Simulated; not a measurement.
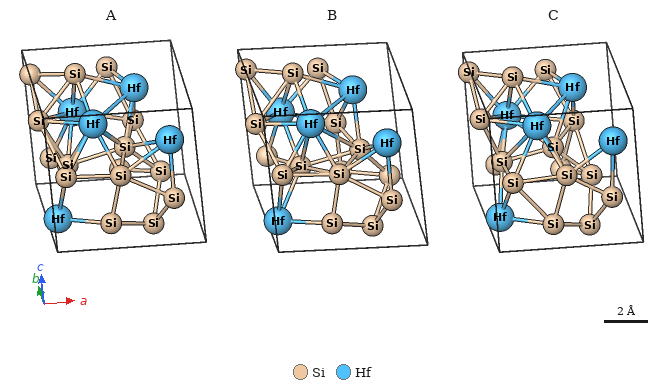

3 geometries from one relaxation of an amorphous cell of composition HfSi₃ (coarse preliminary run), in shuffled order. Style: ball-and-stick. Shown: the cell of the calculation (origin shifted), from a free direction.

Case: the quenched liquid.

Level of theory: DFT PBE, scalar-relativistic, plane waves, PAW. Set-up: plane-wave cutoff 420 eV; k-point mesh 2 × 2 × 2; occupations gaussian; smearing width 0.1 eV; mesh shifted by (0.5, 0.5, 0.5); no spin polarisation; cell and atoms relaxed; force threshold 0.04 eV/Å; at most 70 steps.

> Order the frames from highest to lowest energy.

C, A, B. They are steps 0, 7, 19, at +2.314 eV per cell of the calculation, +0.325 eV per cell of the calculation relative to the last. The energy falls by 2.314 eV per cell of the calculation in 15 accepted moves (19 points after the start). The largest force component goes from 1.7 to 0.02 eV/Å. The pressure goes from 3.16 to −0.02 GPa. The line search rejected the trial steps at points 6, 13, 17 of the run, counted from 0. The SCF was repeated once at an unchanged geometry on a basis and grid sized afresh for the cell, which shifted the energy by 2.4 meV per cell of the calculation at most. A Si atom moves most relative to the cell: 1.28 Å along [3 −1 0]. Largest moves by element: Si 1.28 Å, Hf 0.34 Å. The drawn cell changes at constant volume: a 6.784 → 7.041 Å (+3.8 %), b 7.082 → 6.808 Å (−3.9 %), c 7.052 → 7.111 Å (+0.8 %), α 90.9° → 87.9°, β 94.1° → 97.2°. Some distances before and after: Hf–Si 2.941 → 4.238 Å, Si–Si 3.796 → 2.607 Å, Si–Si 4.188 → 3.038 Å, Si–Si 3.877 → 2.869 Å. New near contacts form: Hf–Si (3.85 → 2.87 Å). Bond angles that change, for instance: Si–Si–Hf 63.1° → 108.2°, Si–Si–Hf 163.0° → 124.6°, Si–Si–Si 83.2° → 121.0°.

Limits of the set-up: the periodic images lie only 6.8 Å apart, so the values are limited by the cell's size.

Run time: the PBE cell relaxation behind this (20 atoms in its input) took 2.6 min (wall time) on 2 threads of AMD EPYC 9R14 (Zen 4), with a peak memory of 0.81 GiB. Launch command: `dft run input.yaml --threads 2 --pin off --max-ram 5120MiB --backend cpu --events-out ev --progress --plain --runs-dir out`. The host was shared, and the program was a development build.
